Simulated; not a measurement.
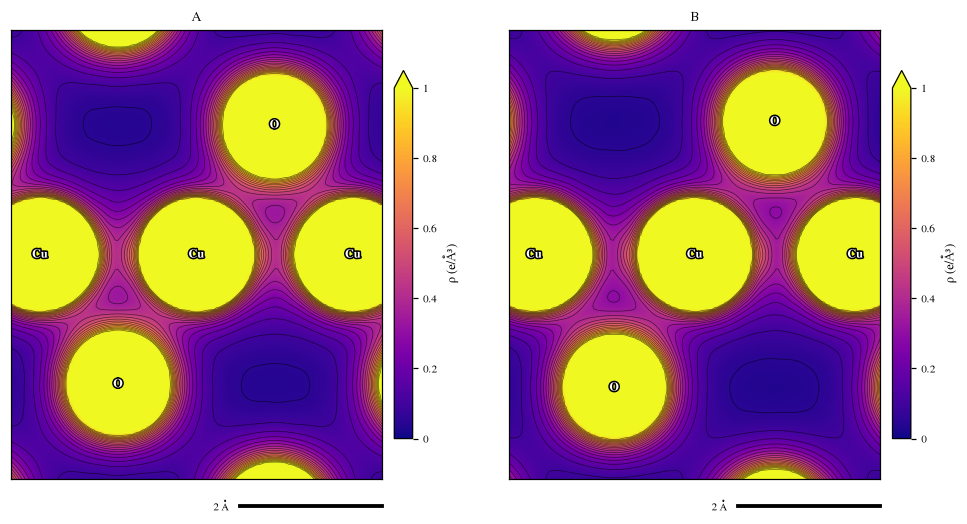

CuO. The valence pseudo-density of two cells that differ in size, on the (110) plane of each (indices in the axes of the calculation cell), at one length scale and on one colour scale: B has 10.3 Å³ an atom and A 9.5.

Level of theory: Kohn-Sham DFT of a periodic cell, PBE, built-in PAW.

The density is the valence pseudo-density of a PAW calculation; it isn't the true density close to the nuclei.

The larger cell:

```
Cu O
1.0
     3.24189    0.00000    0.00000
    -1.62095    2.80756    0.00000
     0.00000    0.00000    4.51840
Cu O
2 2
Cartesian
  0.0000 0.0000 0.0000
  0.0000 0.0000 2.2592
  0.0000 1.8717 1.1296
  1.6210 0.9358 3.3888
```

The smaller cell: a = 3.158 Å, b = 3.158 Å, c = 4.402 Å, α = 90.00°, β = 90.00°, γ = 120.00°.

### What changes from the larger cell to the smaller?

From the larger cell to the smaller, the shortest Cu–Cu contact goes from 2.26 to 2.20 Å, and the density at its midpoint from 0.36 to 0.42 e/Å³; Cu–O goes from 2.19 to 2.13 Å, and the density at its midpoint from 0.39 to 0.44 e/Å³; the pressure goes from −3.7 to 10 GPa.

Time and hardware: of two timed runs behind this (PBE single point; inputs of 4 atoms), the shorter needed 1.8 s of wall time and the longer 1.9 s, on 2 threads of Intel Xeon Platinum 8488C (Sapphire Rapids). The hosts were shared, and the program was a development build.
